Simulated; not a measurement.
# Calculations on YbAs

## 1. Relaxation

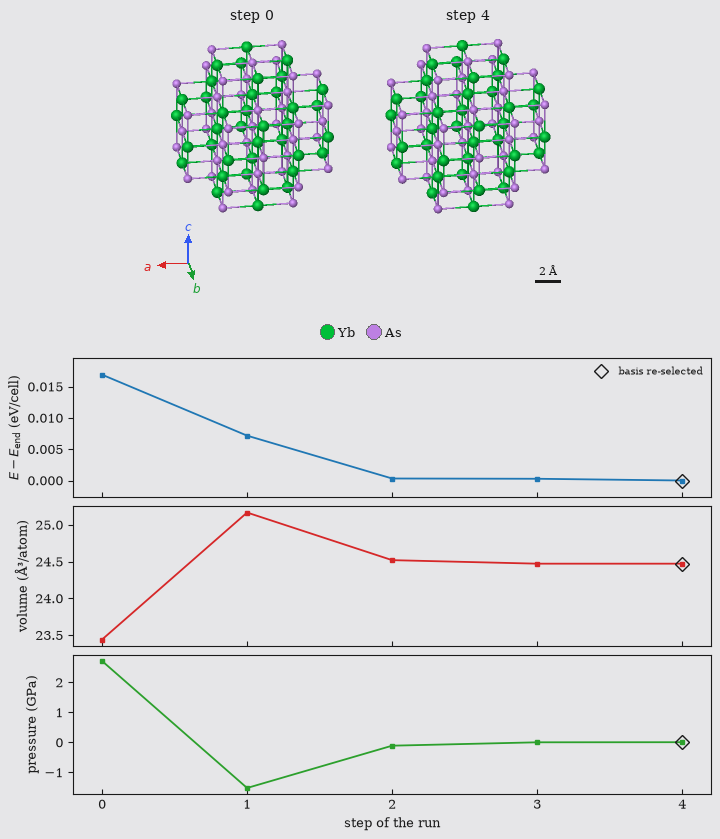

First and last geometry of a relaxation of crystalline YbAs (a generated structure, set up in Fm-3m), with the history of the run. The picture is a ball-and-stick view of the conventional cell (4 times the calculation's cell), seen from a free direction. Lengths and directions refer to the drawn axes.

Case: cell and atoms relaxed from a first guess.

Level of theory: DFT, PBE, PAW with the program's default frozen-core files, scalar-relativistic. (plane-wave cutoff 420 eV; k-point mesh 10 × 10 × 10; occupations fermi dirac; smearing width 0.05 eV; no spin polarisation; cell and atoms relaxed; force threshold 0.005 eV/Å; at most 80 steps)

**Did the run converge, and what did it change?**

It converged. The energy falls by 16.9 meV per cell of the calculation in 3 accepted moves (4 points after the start). All forces vanish by symmetry, so only the cell relaxes. The pressure goes from 2.72 to 0.01 GPa. At 1 point the geometry stayed and the basis and grid were re-selected for the new cell (energy shift of 0.3 meV per cell of the calculation at most each time). No atom moves by more than 0.005 Å relative to the cell. The volume changes by +4.4 %, with a = b = c 5.724 → 5.807 Å (+1.4 %). Near-neighbour distances that change, for instance: As–Yb 2.862 → 2.903 Å. The space group stays Fm-3m (No. 225).

## 2. A change

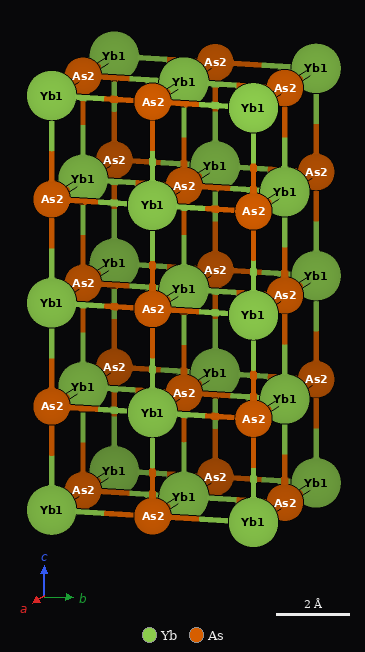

This is crystalline YbAs (a generated structure, set up in Fm-3m). A ball-and-stick model of the conventional cell (4 times the calculation's cell), repeated 1 × 1 × 2 with one cell outlined, seen slightly off an axis. Lengths and directions refer to the drawn axes.

Theory: DFT, PBE, PAW with the program's default frozen-core files, scalar-relativistic. Set-up: plane-wave cutoff 420 eV; k-point mesh 10 × 10 × 10; occupations fermi dirac; smearing width 0.05 eV; no spin polarisation.

Change: The cell is strained by +2.0 % along [1 −1 0], −2.0 % along [1 1 0], none along the third axis (volume 0.0 %), the atoms keeping their fractional coordinates. No relaxation follows.

Input
```yaml
crystal:
  lattice:
    - [-0.0580661579, 2.9033078955, 2.9033078955]
    - [2.9033078955, -0.0580661579, 2.9033078955]
    - [2.8452417376, 2.8452417376, 0.0]
  atoms:
    - { symbol: Yb, position: [0.0, 0.0, 0.0] }
    - { symbol: As, position: [0.5, 0.5, 0.5] }
kpoints:
  mp_grid: { grid: [10, 10, 10] }
scf:
  occupations: { method: fermi_dirac, width: 0.05 }
hamiltonian:
  xc: pbe
  pseudopotentials: { kind: paw }
output:
  forces: true
  stress: true
  eigenvalues: true
  efg: { contact_densities: true }
```

Q: Predict the response.

A: The energy rises by 1.9 meV per atom. Pressure: 0.0 GPa before, 0.0 GPa after. The principal stresses (compression positive) are 0.7 GPa along [1 1 0], −0.6 GPa along [1 −1 0], none along the third axis. All forces vanish by symmetry. The space group (tolerance 0.01 Å) goes from Fm-3m (No. 225) to Immm (No. 71).

Drawn alike, the variant:

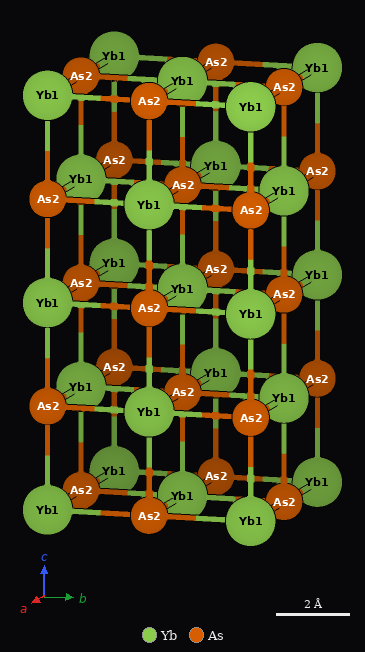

## 3. Distortion

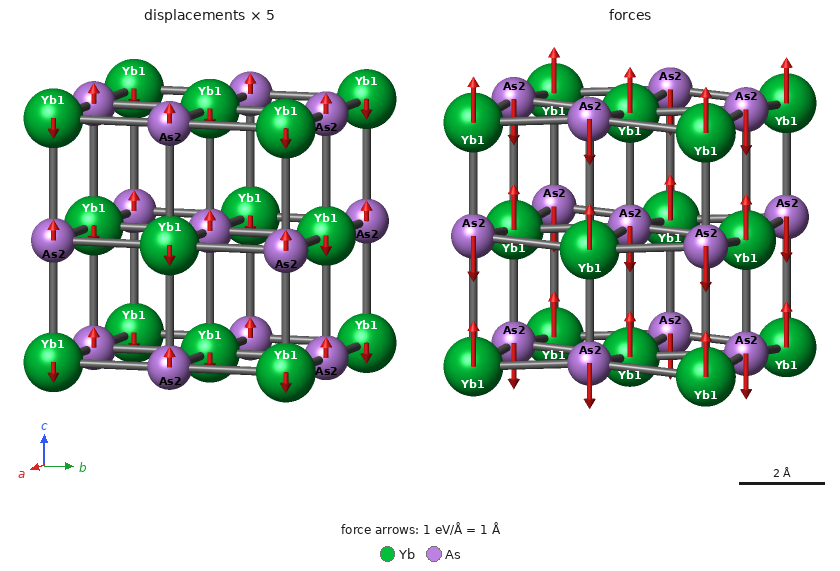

Left: solid YbAs (a generated structure, set up in Fm-3m), with red arrows for the displacements applied to it. Right: the displaced structure with the computed forces. Style: ball-and-stick. Shown: the conventional cell (4 times the calculation's cell), slightly off an axis. Lengths and directions refer to the drawn axes.

All numbers below come from DFT, PBE, PAW with the program's default frozen-core files, scalar-relativistic. (plane-wave cutoff 420 eV; k-point mesh 10 × 10 × 10; occupations fermi dirac; smearing width 0.05 eV; no spin polarisation)

Describe the distortion and the response.

Answer. Atoms are displaced by 0.10 Å: As2 0.10 Å along +c, Yb1 0.10 Å along −c. No relaxation follows. Energy change: +52.2 meV per atom. Pressure: 0.0 GPa before, 0.9 GPa after. The principal stresses (compression positive) are 3.3 GPa along c and −0.3 GPa across it. The largest forces, 1.1 eV/Å, act on Yb1 and As2; on As2 it points along −c. The forces point straight back along the displacements (cosine −1.00). Near-neighbour distances before and after: As–Yb 2.903 → 2.703 to 3.103 Å. The space group (tolerance 0.01 Å) goes from Fm-3m (No. 225) to I4mm (No. 107).

Run times: 3 timed runs behind this (inputs of 2 atoms) took 16 to 19 s of wall time each, on one thread (processor not recorded). The program was a development build.
